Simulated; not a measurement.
# Calculations on Be16C

## 1. Relaxation

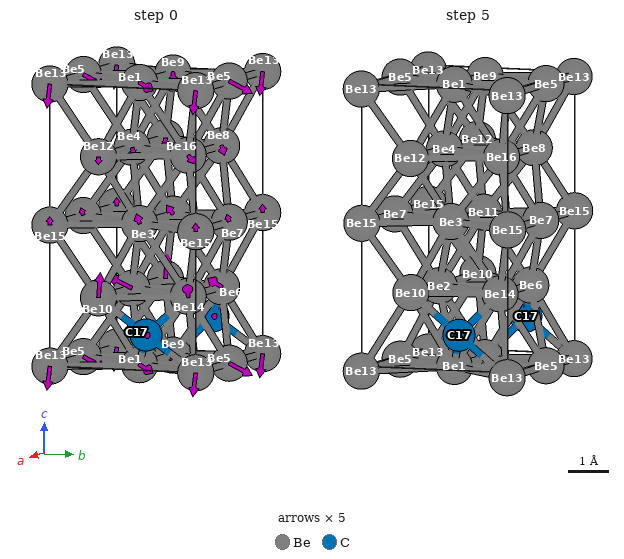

The structure of a defect cell of composition Be16C before (left) and after (right) a relaxation, at one scale. The purple arrows give the displacements, 5 times their true length.

Style: ball-and-stick. Shown: the cell of the calculation, slightly off an axis.

It is an interstitial C in hcp Be. The run was meant to prepare an end point of a later path (interstitial hop) calculation, from a guessed geometry; whether the relaxed structure still is that end point isn't judged here.

Theory: DFT PBE-D3(BJ), scalar-relativistic, plane waves, PAW.

Input file:
```yaml
crystal:
  lattice:
    - [-2.29, -3.966396, 0.0]
    - [3.435, -1.983198, 0.0]
    - [0.0, 0.0, 7.17686]
  atoms:
    - { symbol: Be, position: [0.75, 0.5, 0.0] }
    - { symbol: Be, position: [0.5, 0.3333333, 0.25] }
    - { symbol: Be, position: [0.75, 0.5, 0.5] }
    - { symbol: Be, position: [0.5, 0.3333333, 0.75] }
    - { symbol: Be, position: [0.5, 0.0, 0.0] }
    - { symbol: Be, position: [0.25, 0.8333333, 0.25] }
    - { symbol: Be, position: [0.5, 0.0, 0.5] }
    - { symbol: Be, position: [0.25, 0.8333333, 0.75] }
    - { symbol: Be, position: [0.25, 0.5, 0.0] }
    - { symbol: Be, position: [0.0, 0.3333333, 0.25] }
    - { symbol: Be, position: [0.25, 0.5, 0.5] }
    - { symbol: Be, position: [0.0, 0.3333333, 0.75] }
    - { symbol: Be, position: [0.0, 0.0, 0.0] }
    - { symbol: Be, position: [0.75, 0.8333333, 0.25] }
    - { symbol: Be, position: [0.0, 0.0, 0.5] }
    - { symbol: Be, position: [0.75, 0.8333333, 0.75] }
    - { symbol: C, position: [0.007071, 0.6625656, 0.1263104] }
basis:
  ecutwfc: 420.0
kpoints:
  mp_grid: { grid: [5, 5, 3] }
hamiltonian:
  xc: pbe
  dispersion: d3bj
scf:
  occupations: { method: gaussian, width: 0.15 }
  lower_state_search: "off"
relax:
  f_tol: 0.03
  max_steps: 60
  adjacent_minimum: "off"
```

Command:
```bash
dft run input.yaml --threads 1 --pin off --max-ram 3072MiB --backend cpu --events-out ev --progress --plain --runs-dir out
```

> Describe what moved and what it gained.

After 4 accepted moves (5 points after the start) the energy has fallen by 0.815 eV per cell of the calculation. Largest force component: 2 eV/Å at the start, 0.015 eV/Å at the end. 1 step only repeated the SCF at the same geometry. The largest moves, 0.14 Å, are those of Be2 and Be5. Be2 goes roughly along [0 −3 1]. By element the largest moves are Be 0.14 Å, C 0.03 Å. The cell stays as it was. Some distances before and after: Be10–Be13 2.229 → 2.458 Å, Be1–Be10 2.229 → 2.436 Å, Be13–Be14 2.229 → 2.429 Å, Be1–Be9 2.290 → 2.479 Å. Among the angles between lasting bonds that change: Be6–C17–Be10 93.1° → 86.7°, Be13–C17–Be14 86.9° → 93.2°, Be1–C17–Be10 88.3° → 93.6°. The run took 47 s on 1 thread of Arm Neoverse V2, on a shared host, peak memory 0.41 GiB.

Limits of the set-up: the periodic images lie only 4.0 Å apart, so the values are limited by the cell's size.

## 2. Relaxation

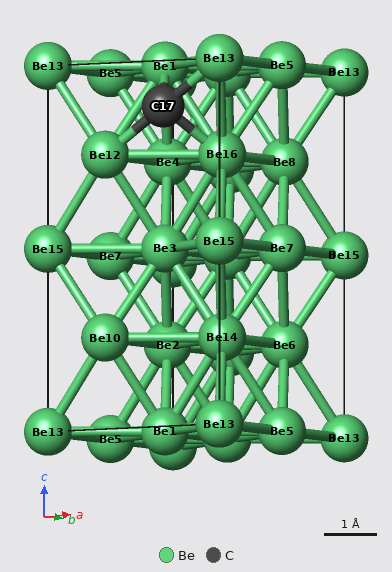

Starting structure of a defect cell of composition Be$_{16}$C. The picture is a ball-and-stick view of the cell of the calculation, reduced to other axes, seen from a free direction. Lengths and directions refer to the drawn axes.

It is an interstitial C in hcp Be. The run was meant to prepare an end point of a later path (interstitial hop) calculation, from a guessed geometry; whether the relaxed structure still is that end point isn't judged here.

These are results of an electronic-structure code, DFT PBE-D3(BJ), scalar-relativistic, plane waves, PAW, not measurements.

Input
```yaml
crystal:
  lattice:
    - [-2.29, -3.966396, 0.0]
    - [3.435, -1.983198, 0.0]
    - [0.0, 0.0, 7.17686]
  atoms:
    - { symbol: Be, position: [0.75000007, 0.50000004, 0.0] }
    - { symbol: Be, position: [0.50000004, 0.33333336, 0.25] }
    - { symbol: Be, position: [0.75000007, 0.50000004, 0.5] }
    - { symbol: Be, position: [0.50000004, 0.33333336, 0.75] }
    - { symbol: Be, position: [0.50000003, 2.0e-08, 0.0] }
    - { symbol: Be, position: [0.25000004, 0.83333336, 0.25] }
    - { symbol: Be, position: [0.50000003, 2.0e-08, 0.5] }
    - { symbol: Be, position: [0.25000004, 0.83333336, 0.75] }
    - { symbol: Be, position: [0.25000003, 0.50000002, 0.0] }
    - { symbol: Be, position: [1.0e-08, 0.33333334, 0.25] }
    - { symbol: Be, position: [0.25000003, 0.50000002, 0.5] }
    - { symbol: Be, position: [1.0e-08, 0.33333334, 0.75] }
    - { symbol: Be, position: [0.0, 0.0, 0.0] }
    - { symbol: Be, position: [0.75000008, 0.83333338, 0.25] }
    - { symbol: Be, position: [0.0, 0.0, 0.5] }
    - { symbol: Be, position: [0.75000008, 0.83333338, 0.75] }
    - { symbol: C, position: [-0.01646777, 0.65943934, -0.12380707] }
basis:
  ecutwfc: 420.0
kpoints:
  mp_grid: { grid: [5, 5, 3] }
hamiltonian:
  xc: pbe
  dispersion: d3bj
scf:
  occupations: { method: gaussian, width: 0.15 }
  lower_state_search: "off"
relax:
  f_tol: 0.03
  max_steps: 60
  adjacent_minimum: "off"
```

Command:
```bash
dft run input.yaml --threads 1 --pin off --max-ram 3072MiB --backend cpu --events-out ev --progress --plain --runs-dir out
```

Where does the relaxation end?

The largest moves, 0.14 Å, are those of Be4 and Be5. Be4 goes roughly along [−3 0 −1]. Largest moves by element: Be 0.14 Å, C 0.08 Å. The lattice vectors keep their values. Some distances before and after: Be12–Be13 2.229 → 2.455 Å, Be13–Be16 2.229 → 2.429 Å, Be1–Be9 2.290 → 2.478 Å, Be1–Be9 (another image) 2.290 → 2.102 Å. Among the angles between lasting bonds that change: Be8–C17–Be13 85.3° → 93.2°, Be1–C17–Be16 92.3° → 85.0°, Be12–C17–Be16 93.5° → 86.7°. After 4 geometry steps the energy has fallen by 0.910 eV per cell of the calculation. Largest force component: 2.9 eV/Å at the start, 0.0082 eV/Å at the end.

The structure at the end:

```
CELL_PARAMETERS angstrom
-2.29000 -3.96640 0.00000
3.43500 -1.98320 0.00000
0.00000 0.00000 7.17686
ATOMIC_POSITIONS crystal
Be 0.72851 0.50962 0.00753
Be 0.49901 0.33641 0.25611
Be 0.74378 0.49298 0.49326
Be 0.49903 0.30033 0.74196
Be 0.49896 0.03228 0.00834
Be 0.25426 0.83970 0.25684
Be 0.49907 0.99630 0.49411
Be 0.26935 0.82290 0.74275
Be 0.26958 0.50967 0.00752
Be 0.99904 0.33283 0.25636
Be 0.25428 0.49307 0.49325
Be 0.99905 0.33588 0.73191
Be 0.99895 0.99619 0.01785
Be 0.74378 0.83968 0.25687
Be 0.99908 0.99972 0.49370
Be 0.72874 0.82286 0.74275
C 0.99905 0.66568 0.87508
```

After the run, drawn alike:

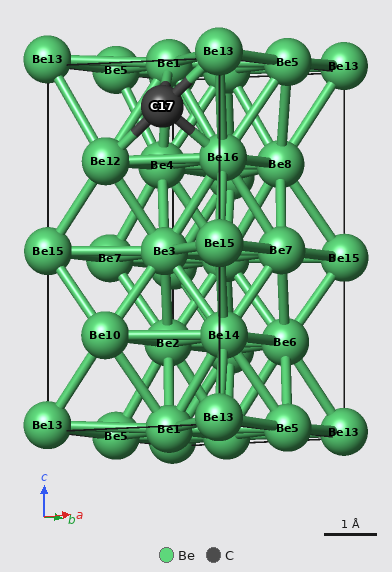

Limits of the set-up: the periodic images lie only 4.0 Å apart, so the values are limited by the cell's size.

## 3. Path

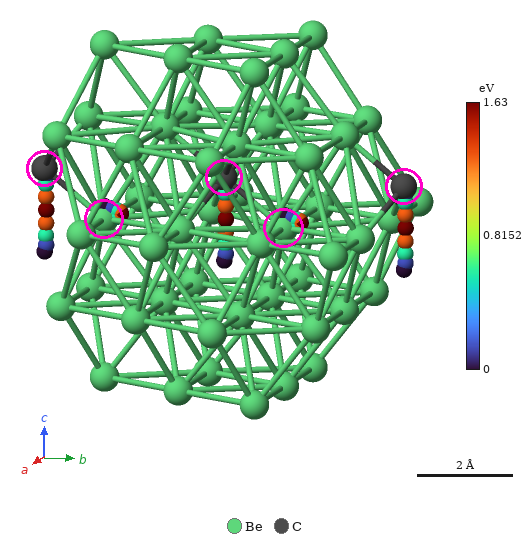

A nudged-elastic-band calculation for Be with an interstitial C (17 atoms in the cell). Images are numbered from 0 (start) to 8 (end). The start is drawn whole; smaller spheres mark the moving atoms (Be, C) in the later images, joined by lines and coloured by the energy of the image relative to the start. The picture is a ball-and-stick view of the atoms within 4.5 Å of the middle of the path, seen slightly off an axis. The atoms that move most are ringed. Bonds to atoms that aren't drawn are left out.

The calculation used an electronic-structure code, DFT PBE-D3(BJ), scalar-relativistic, plane waves, PAW.

Input
```yaml
crystal:
  lattice:
    - [-2.29, -3.966396, 0.0]
    - [3.435, -1.983198, 0.0]
    - [0.0, 0.0, 7.17686]
  atoms:
    - { symbol: Be, position: [0.72977136, 0.51009321, -0.00738202] }
    - { symbol: Be, position: [0.50043053, 0.30018698, 0.25815751] }
    - { symbol: Be, position: [0.74512289, 0.49314648, 0.50695258] }
    - { symbol: Be, position: [0.50040239, 0.33663717, 0.74410598] }
    - { symbol: Be, position: [0.50042216, 0.03295757, -0.00829208] }
    - { symbol: Be, position: [0.27067785, 0.82292718, 0.25729768] }
    - { symbol: Be, position: [0.50040284, -0.00349467, 0.50589003] }
    - { symbol: Be, position: [0.25567369, 0.84006177, 0.74327304] }
    - { symbol: Be, position: [0.27105314, 0.51008852, -0.00738676] }
    - { symbol: Be, position: [0.00044105, 0.33612213, 0.26856261] }
    - { symbol: Be, position: [0.25570022, 0.49313629, 0.50695341] }
    - { symbol: Be, position: [0.00040161, 0.3330467, 0.74389797] }
    - { symbol: Be, position: [0.00042016, -0.00399641, -0.01778458] }
    - { symbol: Be, position: [0.73020171, 0.82296666, 0.2573086] }
    - { symbol: Be, position: [0.00039871, -0.00017575, 0.50641729] }
    - { symbol: Be, position: [0.74513433, 0.84006339, 0.74327942] }
    - { symbol: C, position: [0.00041635, 0.66546479, 0.12505972] }
basis:
  ecutwfc: 420.0
kpoints:
  mp_grid: { grid: [5, 5, 3] }
hamiltonian:
  xc: pbe
  dispersion: d3bj
scf:
  occupations: { method: gaussian, width: 0.15 }
  lower_state_search: "off"
neb:
  images: 7
  f_tol: 0.05
  initial_path: linear
  max_iterations: 18
  final_atoms:
    - { symbol: Be, position: [0.72851414, 0.50962449, 0.00752498] }
    - { symbol: Be, position: [0.49901242, 0.3364088, 0.25610863] }
    - { symbol: Be, position: [0.74377577, 0.49298205, 0.49325671] }
    - { symbol: Be, position: [0.49902925, 0.30033363, 0.74195975] }
    - { symbol: Be, position: [0.49895888, 0.03227909, 0.00834237] }
    - { symbol: Be, position: [0.25426101, 0.83970104, 0.25683885] }
    - { symbol: Be, position: [0.4990667, -0.0037013, 0.49411502] }
    - { symbol: Be, position: [0.26935185, 0.8229, 0.74275367] }
    - { symbol: Be, position: [0.2695841, 0.5096716, 0.00752068] }
    - { symbol: Be, position: [-0.00096264, 0.33283289, 0.25636303] }
    - { symbol: Be, position: [0.25428353, 0.49306594, 0.49325325] }
    - { symbol: Be, position: [-0.00095158, 0.33587847, 0.73190968] }
    - { symbol: Be, position: [-0.00104534, -0.00380548, 0.01785101] }
    - { symbol: Be, position: [0.74378484, 0.83967981, 0.25686586] }
    - { symbol: Be, position: [-0.00092327, -0.00028376, 0.49369745] }
    - { symbol: Be, position: [0.72874214, 0.82286239, 0.74275459] }
    - { symbol: C, position: [-0.00094896, 0.66567673, -0.12492258] }
  order_check: false
```

Command:
```bash
dft run input.yaml --threads 1 --pin off --max-ram 3072MiB --backend cpu --events-out ev --progress --plain --runs-dir out
```

**What moves, how far, and at what cost in energy?**

The C atom travels furthest, 1.79 Å from end to end, along −c, on a straight line. At the highest image its nearest neighbour (Be) is 1.61 Å away, against 1.66 Å at the start, and the surrounding atoms stand up to 0.35 Å off the mean of their end positions. The barrier is about 1.63 eV in both directions, with image 4 at the top; the ends have the same energy. The band converged in 7 iterations, with a climbing image at the top.

Limits of the set-up: the periodic images lie only 4.0 Å apart, so the values are limited by the cell's size.
